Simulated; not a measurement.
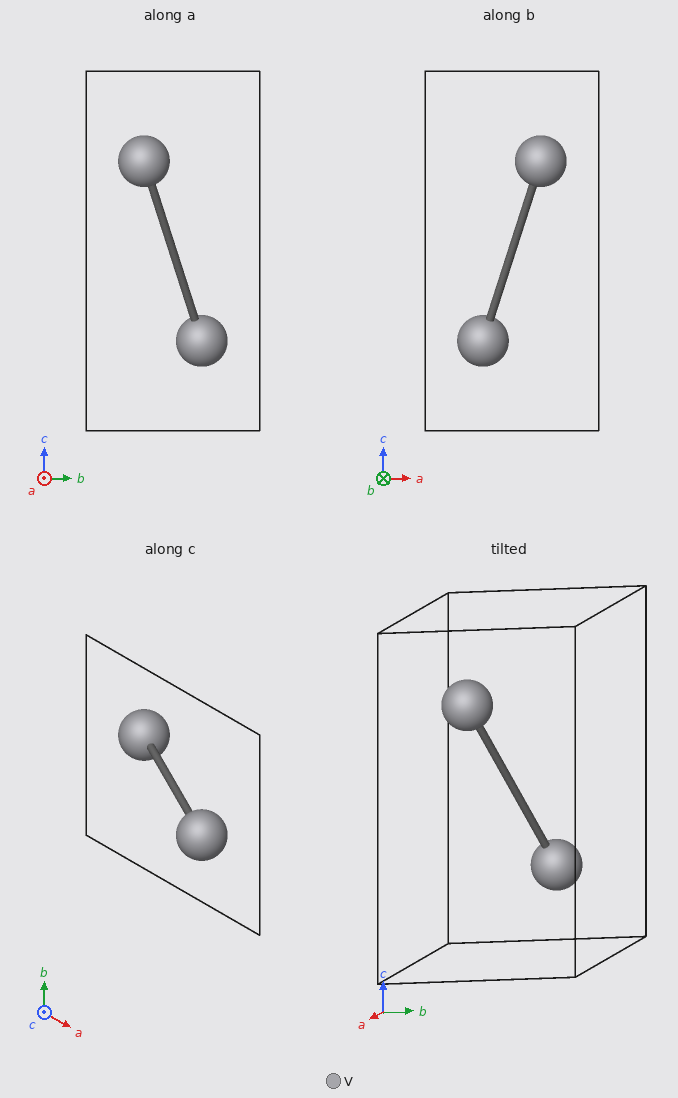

Ball-and-stick drawing of the structure, looking along the a axis, along the b axis, along the c axis and slightly off an axis. The lines enclose the conventional unit cell; boundary atoms appear with their images.

Lattice parameters: a = 2.6638 Å, b = 2.6638 Å, c = 4.7798 Å, α = 90.000°, β = 90.000°, γ = 120.000°.

> From the views, write a CIF with its space group and independent sites.

```cif
data_structure
_symmetry_space_group_name_H-M 'P 63/m m c'
_symmetry_Int_Tables_number 194
_cell_length_a 2.6638
_cell_length_b 2.6638
_cell_length_c 4.7798
_cell_angle_alpha 90.000
_cell_angle_beta 90.000
_cell_angle_gamma 120.000
_cell_volume 29.37
loop_
_atom_site_label
_atom_site_type_symbol
_atom_site_symmetry_multiplicity
_atom_site_Wyckoff_symbol
_atom_site_fract_x
_atom_site_fract_y
_atom_site_fract_z
_atom_site_occupancy
V1 V 2 c 0.3333 0.6667 0.2500 1
```

The structure was taken from a structure type filled with this element by a generator (whether the element takes this form wasn't checked). The cell was then strained or its atoms displaced on purpose. It went into a calculation with the program.

At this level of theory the cell isn't at rest (stretched, at -9 GPa), so its distances can differ from those at equilibrium, the more so the softer the solid.

Time and hardware: the run behind this (2 atoms in its input) took 62 s (wall time) on one thread (processor not recorded). The program was a development build.
